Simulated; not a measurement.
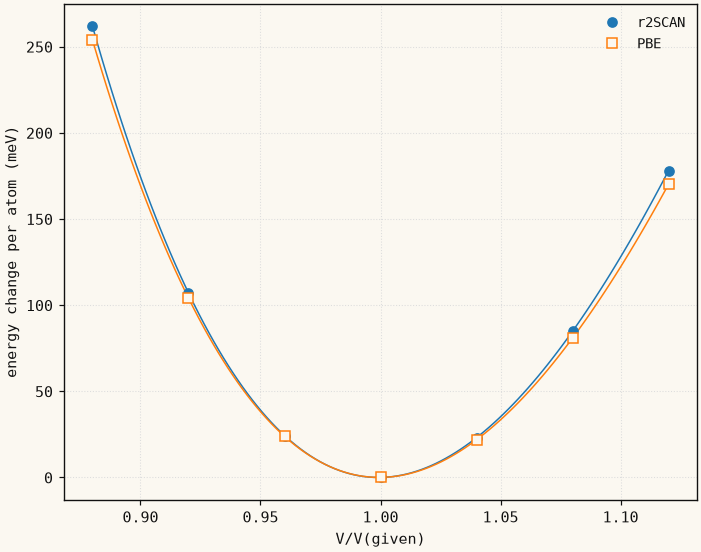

**Figure.** Energy change per atom against V/V(given), with one curve for each functional, for W (space group P6/mmm).

Settings that differ: r2SCAN: wave cutoff 500 eV; PBE: wave cutoff 420 eV; V(given) differs: r2SCAN 16.29 Å³/atom, PBE 16.55 Å³/atom.

The fitted equilibrium volumes, smallest first, are r2SCAN 16.28, PBE 16.54 Å³/atom. The fitted bulk moduli, smallest first, are PBE 276, r2SCAN 292 GPa.

Calculation: plane-wave DFT, scalar-relativistic PAW made under PBE with cores redone for the functional, no dispersion; the given relaxed cell is scaled uniformly, energy at zero smearing counts from the unscaled cell, pressure at the given Fermi-Dirac smearing is positive in compression. All runs: no spin polarisation.

```tsv
setting	value
smearing width	0.1 eV
k mesh	9×9×14
```

Cost: 14 timed runs behind this (inputs of 3 atoms) took 7.7 to 24 s of wall time each (median 17 s), on one thread of Intel Xeon Platinum 8259CL (Skylake/Cascade Lake). The hosts were shared, so the times are rough. The program was a development build.
